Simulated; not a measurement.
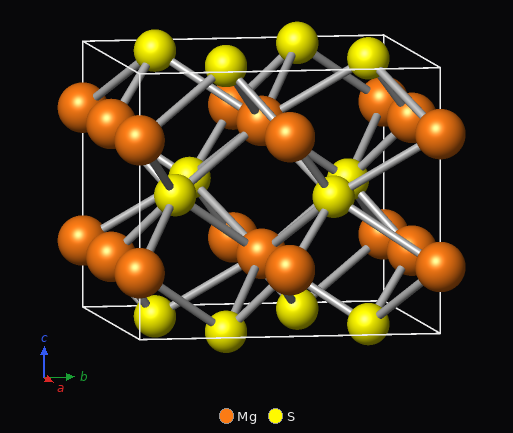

An orthographic ball-and-stick view of the structure, slightly off an axis. Lines trace the edges of the conventional unit cell. Cell: a = 7.11 Å, b = 7.11 Å, c = 6.21 Å, α = 90.00°, β = 90.00°, γ = 90.00°.

The model is a generated cell, made by putting these elements into a known structure type (the compound may or may not exist in this form); its atoms and cell weren't optimised. A calculation with the program used it as input.

Q: Describe the arrangement of the atoms.

A: The formula is MgS. The lattice is body-centred tetragonal and the space group I4/mcm (No. 140). With Z = 8, the cell contains 8 Mg, 8 S. Each S atom is coordinated by six Mg at about 2.4 to 3.0 Å. Mg takes two kinds of site: 4b with four S in a distorted tetrahedral arrangement at about 2.4 Å; 4a with eight S at about 3.0 Å. The bonds build a three-dimensional framework.

Level of theory and settings: DFT, PAW plane waves, PBE, a basis cut at 420 eV, k-points about 0.22 Å⁻¹ apart, Methfessel-Paxton smearing of 0.016 eV, no spin polarisation.

Q: What is the band gap, if any?

A: A semiconductor at this level, with a gap of 0.65 eV on the k-mesh.

Q: How are the electrons shared out in a Bader analysis?

A: Mg +1.63 e; S -1.63 e.

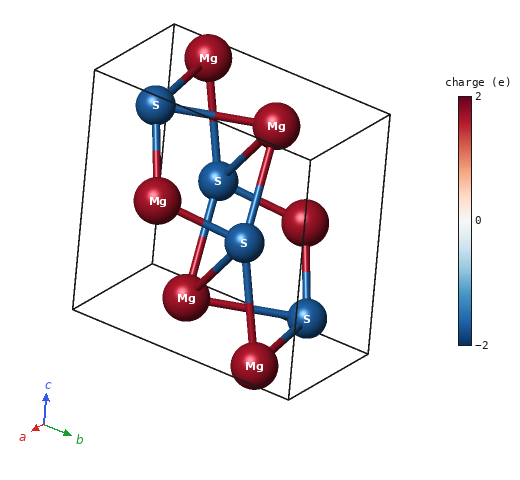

The atoms coloured by those charges. The run's cell of 8 atoms is drawn, so axes and origin can differ from the first picture.

Q: Is the structure relaxed at this level of theory?

A: No. The largest force is 1.12 eV/Å, on S. The pressure is -0.3 GPa. The stress isn't hydrostatic: its largest component is 6.4 GPa in size.

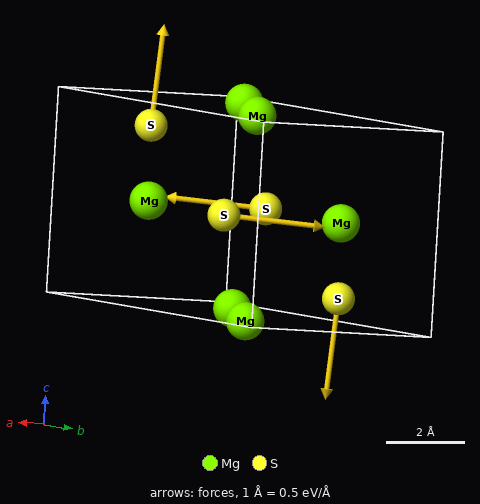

The forces as arrows. The run's cell of 8 atoms is drawn, so axes and origin can differ from the first picture.

Time and hardware: the run behind this (8 atoms in its input) needed 62 s on one thread (processor not recorded). The program was a development build.
